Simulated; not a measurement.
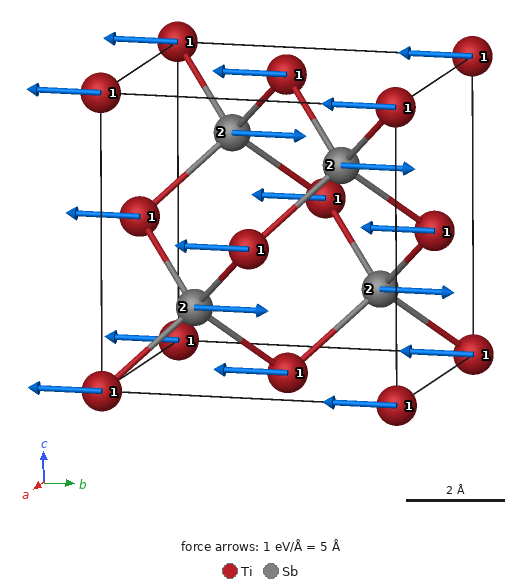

A changed version of solid TiSb (built on the zincblende type), with the computed forces as blue arrows. Besides, the cell is strained by +1.5 % along [1 0 1], −1.5 % along [1 0 −1], none along the third axis (volume 0.0 %). The picture is a ball-and-stick view of the conventional cell (4 times the calculation's cell), seen slightly off an axis. Lengths and directions refer to the drawn axes.

The calculation used DFT PBE, scalar-relativistic, plane waves, PAW. (plane-wave cutoff 420 eV; k-point mesh 10 × 10 × 10; occupations gaussian; smearing width 0.05 eV; no spin polarisation)

**Describe the distortion and the response.**

The atoms keep their fractional coordinates. No relaxation follows. The energy rises by 3.5 meV per atom. Pressure: 0.0 GPa before, 0.1 GPa after. The principal stresses (compression positive) are 1.2 GPa along [1 0 −1], 0.1 GPa along b, −1.1 GPa along [1 0 1]. The largest forces, 0.32 eV/Å, act on Ti1 and Sb2; on Ti1 it points along −b. Among the bonded contacts that change: Sb–Ti 2.711 → 2.684 to 2.738 Å. The space group (tolerance 0.01 Å) goes from F-43m (No. 216) to Imm2 (No. 44).

Time and hardware: of two timed runs behind this (PBE single point; inputs of 2 atoms), the shorter needed 2.3 s of wall time and the longer 7.5 s, on 2 threads of Arm Neoverse V2. Launch command: `dft run input.yaml --threads 2 --pin off --max-ram 2662MiB --backend cpu --events-out ev --progress --plain --runs-dir out`. The hosts were shared, and the program was a development build.
